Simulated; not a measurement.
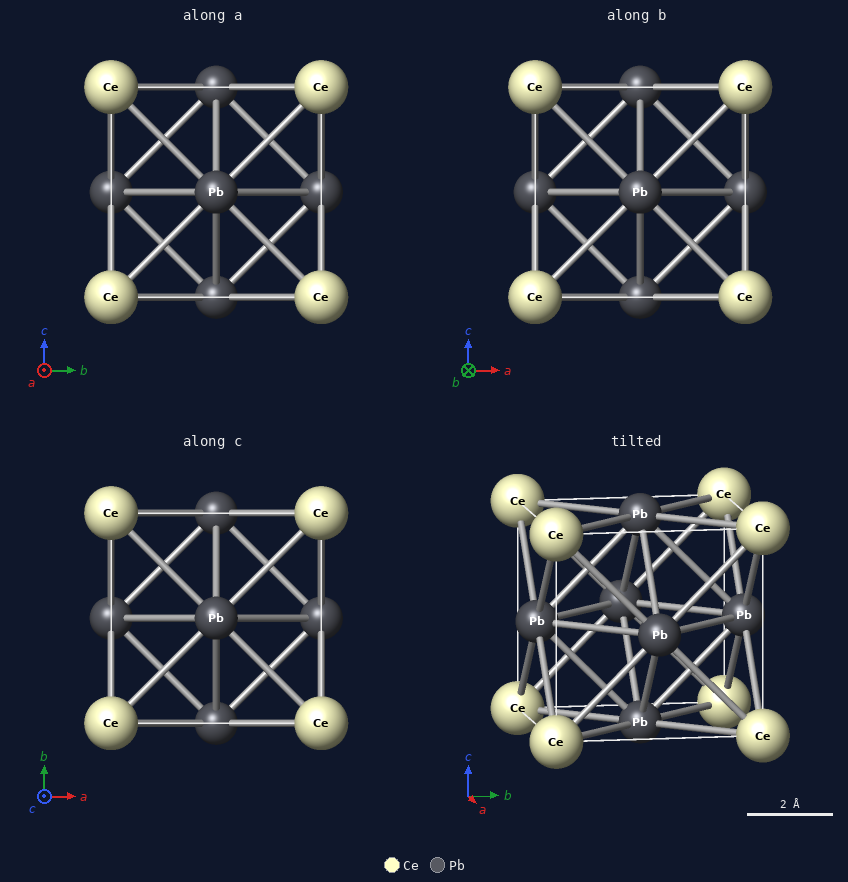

Ball-and-stick representation of a periodic structure, projected along the a axis, along the b axis, along the c axis and slightly off an axis. Atoms at the boundary of the conventional unit cell (the box) are drawn once for each face, edge or corner they touch.

Lattice parameters: a = 4.9719 Å, b = 4.9719 Å, c = 4.9719 Å, α = 90.000°, β = 90.000°, γ = 90.000°.

Question: Set out the cell and atoms as a CIF with its space group and independent sites.

Answer:
```cif
data_structure
_symmetry_space_group_name_H-M 'P m -3 m'
_symmetry_Int_Tables_number 221
_cell_length_a 4.9719
_cell_length_b 4.9719
_cell_length_c 4.9719
_cell_angle_alpha 90.000
_cell_angle_beta 90.000
_cell_angle_gamma 90.000
_cell_volume 122.91
loop_
_atom_site_label
_atom_site_type_symbol
_atom_site_symmetry_multiplicity
_atom_site_Wyckoff_symbol
_atom_site_fract_x
_atom_site_fract_y
_atom_site_fract_z
_atom_site_occupancy
Ce1 Ce 1 a 0.0000 0.0000 0.0000 1
Pb1 Pb 3 c 0.0000 0.5000 0.5000 1
```

It goes back to a structure type known for this compound. Earlier steps of the study may have refined or changed the cell and positions. It went into a calculation with the program.

Time and hardware: the PBE+U single point behind this (8 atoms in its input) took 32 s of wall time on 2 threads of Arm Neoverse V1, with a peak memory of 1.1 GiB. Command: `dft run input.yaml --threads 2 --pin off --max-ram 2662MiB --backend cpu --events-out ev --progress --plain --runs-dir out`. The host was shared with other jobs. The program was a development build.
